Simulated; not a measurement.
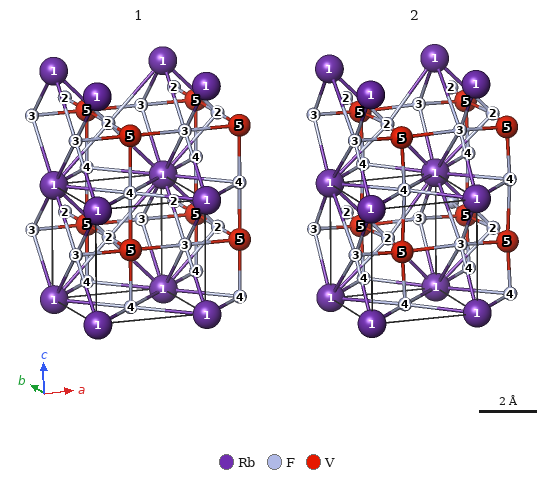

Two geometries of a crystal of RbVF₃ (a generated structure, set up in P1), drawn at one scale. One is the start of a relaxation, the other its converged end. A ball-and-stick model of the cell of the calculation, reduced to other axes, repeated 2 × 2 × 2 with one cell outlined, seen slightly off an axis. Lengths and directions refer to the drawn axes.

The calculation used an electronic-structure code, DFT, PAW plane waves, r2SCAN. (plane-wave cutoff 500 eV; k-point mesh 5 × 4 × 5; occupations fermi dirac; smearing width 0.1 eV; mesh shifted by (0.5, 0, 0); collinear spin; cell and atoms relaxed; at most 40 steps)

Which geometry has the lower energy?

Structure 1 is the relaxed one. The start is a distorted structure. Over 4 accepted moves (5 points after the start) the energy falls by 124 meV per atom. The largest force component goes from 2.2 to 0.00021 eV/Å. The pressure goes from 8.85 to −0.02 GPa. At 1 point the geometry stayed and the basis and grid were re-selected for the new cell (energy shift of 0.5 meV per atom at most each time). The atom that moves furthest relative to the cell is F3 (0.20 Å roughly along [0 3 −1]). Largest moves by element: F 0.20 Å, Rb 0.20 Å, V 0.16 Å. The volume changes by +5.3 %, with a 4.052 → 4.179 Å (+3.1 %), b 4.096 → 4.178 Å (+2.0 %), c 4.177 → 4.178 Å (0.0 %), α 89.1° → 90.0°, γ 88.5° → 90.0°. Some distances before and after: Rb1–F3 2.625 → 2.955 Å, Rb1–F3 (another image) 3.211 → 2.954 Å, Rb1–F3 (another image) 2.713 → 2.954 Å, Rb1–F4 2.732 → 2.955 Å. Bond angles that change, for instance: V5–F3–V5 163.4° → 180.0°, F3–V5–F3 163.4° → 180.0°, F2–V5–F3 105.2° → 90.0°. The space group (tolerance 0.01 Å) goes from P1 (No. 1) to Pm-3m (No. 221). The run took 3.4 min on 2 threads of Arm Neoverse V1, on a shared host, peak memory 0.6 GiB.
